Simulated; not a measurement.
Input file:

```
crystal:
  lattice:
    - [4.0292128846, 0.0, 0.0]
    - [-2.0146064423, 3.4719537118, 0.0]
    - [0.0, 0.0, 31.3519144792]
  atoms:
    - { symbol: Hf, position: [0.0, 0.0, 0.2870638093] }
    - { symbol: Te, position: [0.3337774778, 0.6675549557, 0.3422228799] }
    - { symbol: Te, position: [0.6662225222, 0.3324450443, 0.2319047387] }
  periodic: [true, true, false]
kpoints:
  mp_grid: { grid: [12, 12, 1] }
  band_path:
    path: [[0.0, 0.0, 0.0], [0.5, 0.0, 0.0], [0.3333333333, 0.3333333333, 0.0]]
    npoints: 1
hamiltonian:
  xc: pbe
scf:
  occupations: { method: fermi_dirac, width: 0.02 }
  n_extra_bands: 4
output:
  forces: true
  stress: true
  eigenvalues: true
  write_density: true
  write_potential: true
  elf: true
  volumetric_format: npy
```

Run with:

```sh
dft run input.yaml --threads 4 --pin off --max-ram 5529MiB --backend cpu --events-out ev --progress --plain --runs-dir out
```

Started from the 1T monolayer prototype, which need not be the ambient phase; changed on purpose from its base cell (uniaxial y strain -0.5%).

Level of theory: DFT, PBE, plane waves, PAW.

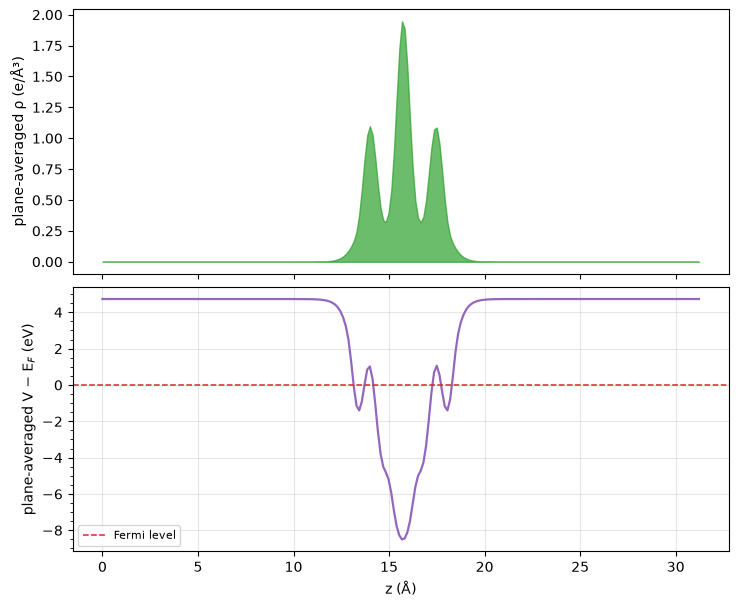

HfTe2 (slab). Plane average of the electrostatic potential energy of an electron and of the valence charge density (pseudo) across the slab.

**How far above the Fermi level of the calculation is the vacuum level?**

4.7 eV.

**How thick is the slab, and how wide the vacuum?**

The outermost nuclei are 3.5 Å apart, in 3 atomic planes; the empty part of the cell is 27.9 Å wide.

The PBE single point behind this (3 atoms in its input) needed 11 s (wall time) on 4 threads of Arm Neoverse V2, with a peak memory of 1 GiB. The host was shared with other jobs. The program was a development build.
